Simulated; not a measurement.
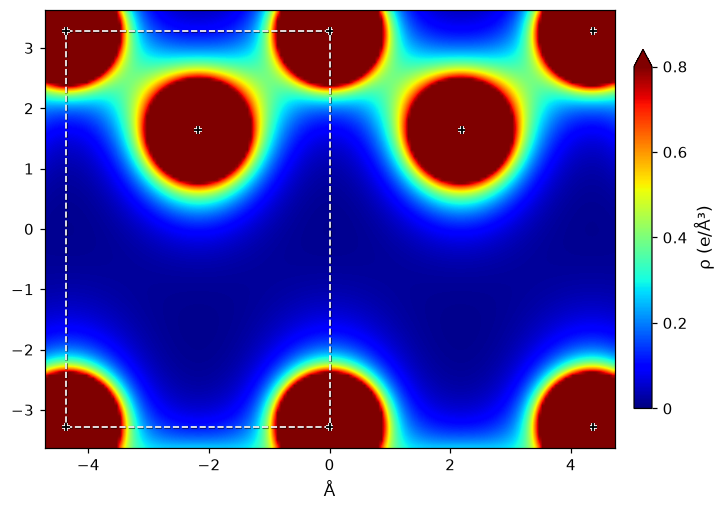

The valence pseudo-density on a plane through atoms (crosses mark nuclei in the plane).

All numbers below come from an electronic-structure code, DFT, PBE, plane waves, PAW.

Candidates:
A. InSb, a = 4.37 Å, b = 4.37 Å, c = 6.56 Å, α = 90.00°, β = 90.00°, γ = 90.00°. Space group I-4m2; started from the zincblende prototype, which need not be the ambient phase; changed on purpose from its base cell (biaxial xy strain -5.7%); computed pressure about 8 GPa in this cell.
B. LuBi, a = 4.90 Å, b = 4.90 Å, c = 7.07 Å, α = 90.00°, β = 90.00°, γ = 90.00°. Space group I-4m2; started from the zincblende prototype, which need not be the ambient phase; changed on purpose from its base cell (uniaxial x strain +2.1%).
C. LiLaO$_{2}$, a = 3.36 Å, b = 3.36 Å, c = 4.34 Å, α = 90.00°, β = 90.00°, γ = 90.00°. Space group P4/mmm; started from the I-III-VI2 or I-V-VI2 ordering on rocksalt lattice prototype, which need not be the ambient phase; changed on purpose from its base cell (hydrostatic strain -5.5%); computed pressure about 29 GPa in this cell.

Which system is this?

Answer. Candidate A: InSb on the (100) plane of the conventional cell, which holds In and Sb. In–Sb (2.73 Å): ρ is about 0.4 e/Å³ halfway.

Time and hardware: 3 timed runs behind this (PBE single point; inputs of 2 to 4 atoms) took 1.3 to 2.8 s of wall time each, on 4 threads (processor not recorded). Launch command: `dft run input.yaml --threads 4 --pin off --max-ram 3686MiB --backend cpu --events-out ev --progress --plain --runs-dir out`. The program was a development build.
